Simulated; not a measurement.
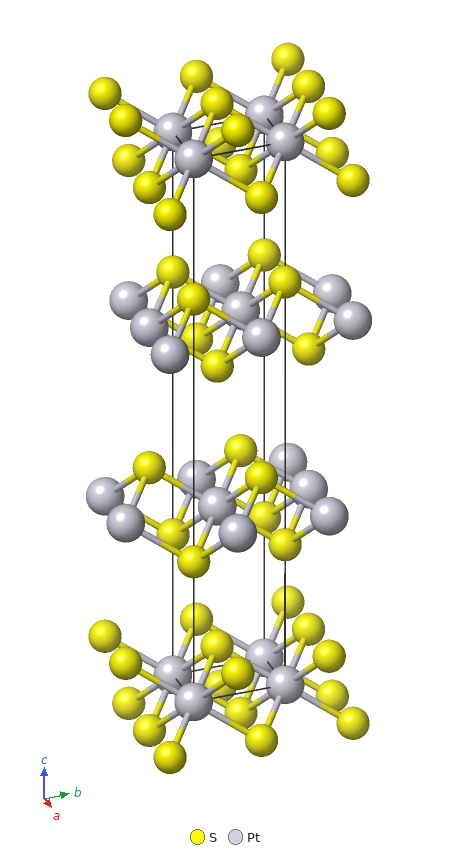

View slightly off an axis, drawn as a ball-and-stick model. Atoms at the boundary of the drawn cell (a repeat of the simulation cell) (the box) are drawn once for each face, edge or corner they touch. Atoms of adjacent cells appear where they bond to atoms in the box.

PtS2, a = 3.529 Å, b = 3.490 Å, c = 16.569 Å, α = 90.00°, β = 90.00°, γ = 118.90°. Strictly the space group is P-1 (No. 2, within 0.01 Å). It is a distorted form of a rhombohedral (trigonal R) structure, space group R-3m (No. 166) within 0.25 Å: cadmium chloride (CdCl₂) type. The cell started as a structure type filled with these elements by a generator (whether the compound takes this form wasn't checked). The cell was then strained or its atoms displaced on purpose. It was run through an electronic-structure code as a DFT input.

This one geometry was computed with an electronic-structure code (DFT, plane waves, PAW) at three levels of theory: r2SCAN, HSE06 and PBE.

Q: Which level gives the highest pressure at this volume, and what does that say about its equilibrium volume?

A: Highest: PBE (3.5 GPa), which points to the largest equilibrium volume. Lowest, with the smallest volume: HSE06 (-0.9 GPa). Levels within 0.5 GPa of each other can't be told apart.

Q: How does the band gap change with the level of theory?

A: PBE: a gap of 0.95 eV, indirect; r2SCAN: a gap of 1.10 eV, indirect; HSE06: a gap of 1.67 eV, indirect.

Q: Collect the results in a table.

A:
| level | cutoff (eV) | k-mesh of the run's cell | gap (eV) | pressure (GPa) |
| --- | --- | --- | --- | --- |
| r2SCAN | 500 | 8×8×8 | 1.10 | 1.2 |
| HSE06 | 420 | 6×6×6 | 1.67 | -0.9 |
| PBE | 420 | 8×8×8 | 0.95 | 3.5 |

Gaps are taken on the k-mesh, the band path or extra points of each run.

Wall time of the runs with 3 atoms in the input: PBE single point, 4.8 s; r2SCAN single point, 12 s; HSE06 single point, 1.9 min. They ran on 4 threads (processor not recorded). Each time covers all that its run computed. The program was a development build.
